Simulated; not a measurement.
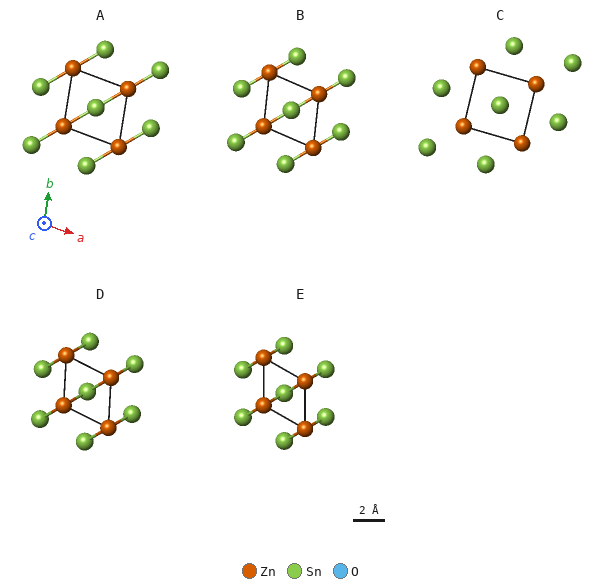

5 geometries from one relaxation of a crystal of Zn$_{3}$SnO (a generated structure, set up in Cmmm) (coarse preliminary run), in shuffled order. The picture is a ball-and-stick view of the cell of the calculation, seen along the c axis.

All numbers below come from DFT PBE, scalar-relativistic, plane waves, PAW. (plane-wave cutoff 420 eV; k-point mesh 6 × 6 × 4; occupations gaussian; smearing width 0.1 eV; no spin polarisation; cell and atoms relaxed; force threshold 0.04 eV/Å; at most 70 steps)

### Order the frames from highest to lowest energy.

E, D, B, A, C. They are steps 0, 3, 7, 15, 26, at +13898 meV per atom, +4698 meV per atom, +1613 meV per atom, +119 meV per atom relative to the last. The largest moves relative to the cell, 0.14 Å, are those of Zn atoms. Sn and O stay in place. Cell: a = b 3.114 → 3.981 Å (+27.9 %), c 5.712 → 8.195 Å (+43.5 %), γ 119.7° → 92.7°. Volume +169.7 %. Some distances before and after: Sn–Zn 2.188 → 3.608 Å, Sn–Zn 1.564 → 2.747 Å, Zn–Zn 1.530 → 2.339 Å, O–Zn 1.326 → 1.759 Å. Near contacts open: Sn–Zn (1.56 → 2.75 Å), Sn–Zn (2.19 → 3.61 Å). The space group stays Cmmm (No. 65). Over 23 accepted moves (26 points after the start) the energy falls by 13898 meV per atom. Largest force component: 10 eV/Å at the start, 0.00071 eV/Å at the end. Pressure: 568.33 GPa at the start and 0.07 GPa at the end. The SCF was repeated 3 times at an unchanged geometry on a basis and grid sized afresh for the cell, which shifted the energy by 796 meV per atom at most. The run took 6.2 min on 1 thread of AMD EPYC (Zen 3), on a shared host, peak memory 0.5 GiB.
